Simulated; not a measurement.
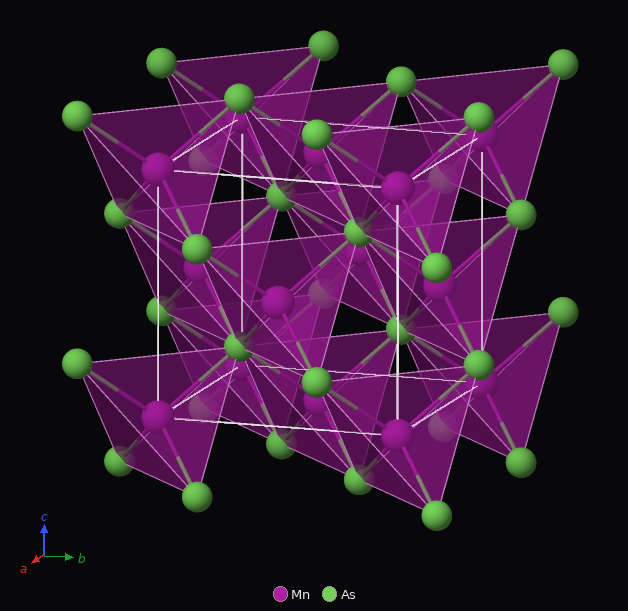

Crystal structure, polyhedral style, seen slightly off an axis. Lines trace the edges of the conventional unit cell. Some atoms of the next cells are drawn as well.

MnAs, zinc blende (sphalerite type), space group F-43m (No. 216), a = 5.660 Å, b = 5.660 Å, c = 5.660 Å, α = 90.00°, β = 90.00°, γ = 90.00°. The structure was taken from a structure type filled with these elements by a generator (whether the compound takes this form wasn't checked). Earlier steps of the study, as a rule a relaxation of our own, may have changed the cell and positions, so they can lie some per cent off the listed ones. It went into a calculation with the program.

This one geometry was computed with an electronic-structure code (DFT, plane waves, PAW) at five levels of theory: PBE with spin-orbit coupling, PBE, LDA, r2SCAN and PBEsol.

Question: Which level gives the highest pressure at this volume, and what does that say about its equilibrium volume?

Answer: Highest: r2SCAN (2.2 GPa), which points to the largest equilibrium volume. Lowest, with the smallest volume: LDA (-6.7 GPa). Levels within 0.5 GPa of each other can't be told apart.

Question: How does the band gap change with the level of theory?

Answer: All levels give a metal.

Question: Collect the results in a table.

Answer:
| level | cutoff (eV) | k-mesh of the run's cell | gap (eV) | pressure (GPa) | absolute moment (μB/atom) |
| --- | --- | --- | --- | --- | --- |
| PBE with spin-orbit coupling | 420 | 12×12×12 | metal | 0.0 | 2.06 |
| PBE | 420 | 12×12×12 | metal | 0.0 | 2.06 |
| LDA | 420 | 12×12×12 | metal | -6.7 | 1.96 |
| r2SCAN | 500 | 12×12×12 | metal | 2.2 | 2.30 |
| PBEsol | 420 | 12×12×12 | metal | -3.3 | 2.05 |

Gaps are taken on the k-mesh, the band path or extra points of each run.

Wall time of the runs with 2 atoms in the input: PBEsol single point, 8.5 s; LDA single point, 8.8 s; PBE single point, 12 s; r2SCAN single point, 25 s; PBE single point with spin-orbit coupling, 2.2 min. They ran on 2 threads of Arm Neoverse V1. Launch command: `dft run input.yaml --threads 2 --pin off --max-ram 2662MiB --backend cpu --events-out ev --progress --plain --runs-dir out`. Each time covers all that its run computed. The hosts were shared with other jobs. The program was a development build.
